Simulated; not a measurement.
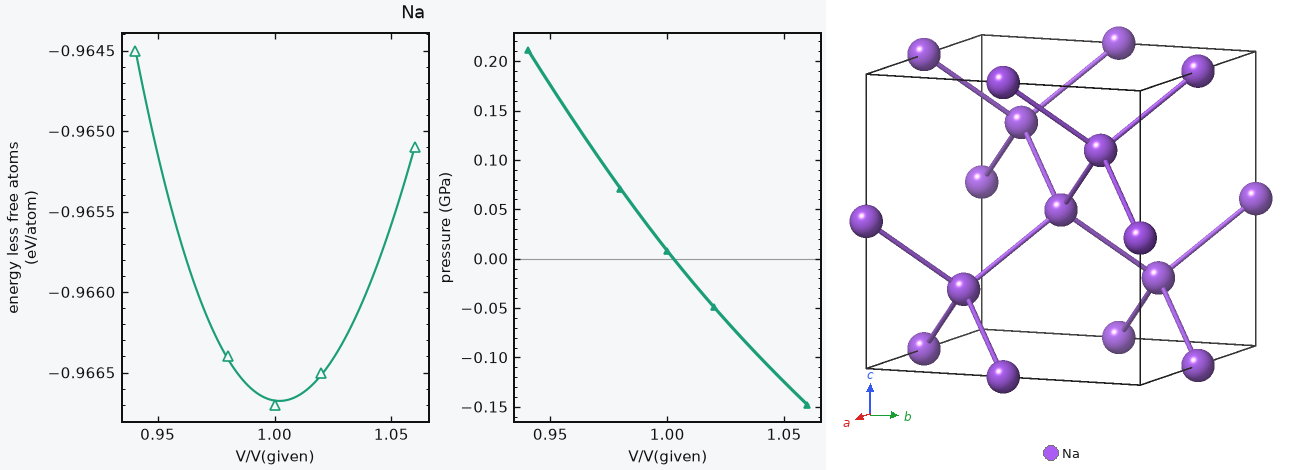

Caption: Energy less free atoms and pressure against V/V(given) for Na, space group Fd-3m (No. 227). The conventional cell is drawn beside the plot.

V(given) is 54.33 Å³/atom.

A third-order Birch–Murnaghan fit gives V0 = 54.44 Å³/atom, B0 = 3.05 GPa and B′ = 4.0. The energy less free atoms is −0.9645 eV/atom at V/V(given) 0.941 and −0.9651 eV/atom at 1.060; the lowest computed point is at V/V(given) 1.000 (−0.9667 eV/atom), and no other minimum shows among the points. The pressure falls from 0.211 GPa at V/V(given) 0.941 to −0.148 GPa at 1.060, and changes sign near 1.003.

Method: periodic Kohn-Sham DFT of a crystal at fixed atoms, scaled to the stated factor times the given cell; pressure positive in compression, energy less spherical unpolarised free atoms. Level: PBE.

```
           setting              value
            method  all-electron LAPW
        relativity             scalar
            k mesh           10×10×10
       occupations        Fermi–Dirac
    smearing width            0.03 eV
basis error target     0.5 (meV/atom)
           nucleus           Gaussian
```

Cell as given: a = 5.356 Å, b = 5.356 Å, c = 5.356 Å, α = 60.00°, β = 60.00°, γ = 60.00°; 2 atoms.

Time and hardware: 5 timed runs behind this (inputs of 2 atoms) took 4.3 to 9.8 s of wall time each (median 4.8 s), on one thread (processor not recorded). The program was a development build.
